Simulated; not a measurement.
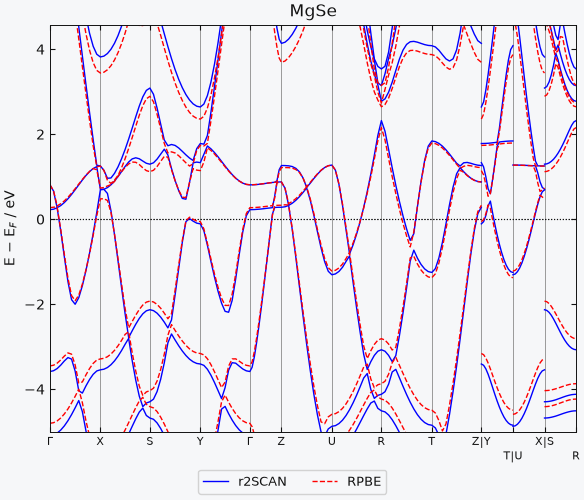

Band structures of MgSe, space group Pmmm (No. 47), 2 atoms in the cell (a = 3.05 Å, b = 3.11 Å, c = 4.88 Å, α = 90.00°, β = 90.00°, γ = 90.00°), by two methods on the same cell. Each is counted from its own Fermi level.

How do the methods compare?

Both give a metal. Levels within 1 eV of the Fermi level in either run differ by 0.06 eV on average and by 0.24 eV at most (between U and X). Filled levels 1 to 5 eV under it lie 0.21 eV deeper on average in r2SCAN than in RPBE.

Settings. r2SCAN: built-in PAW, no spin polarisation, no spin-orbit coupling, 9×9×6 k mesh, 500 eV cutoff, Fermi-Dirac smearing of 0.05 eV. RPBE: built-in PAW, no spin polarisation, no spin-orbit coupling, 9×9×6 k mesh, 420 eV cutoff, Fermi-Dirac smearing of 0.05 eV.

In reduced coordinates of the cell that was run, X is (0.5, 0, 0), S is (0.5, 0.5, 0), Y is (0, 0.5, 0), Z is (0, 0, 0.5), U is (0.5, 0, 0.5), R is (0.5, 0.5, 0.5) and T is (0, 0.5, 0.5). Bands are joined in order of energy. Spin-orbit coupling is left out, which matters for Se. The PAW data sets were made with another functional. The usual form of MgSe is rocksalt.

Wall-clock times with 2 atoms in the input: RPBE band structure, 4 s on 2 threads of Arm Neoverse V2; r2SCAN band structure, 12 s on 2 threads of Arm Neoverse V1. The times give a sense of scale, and aren't a controlled comparison. The hosts were shared with other jobs. The program was a development build.
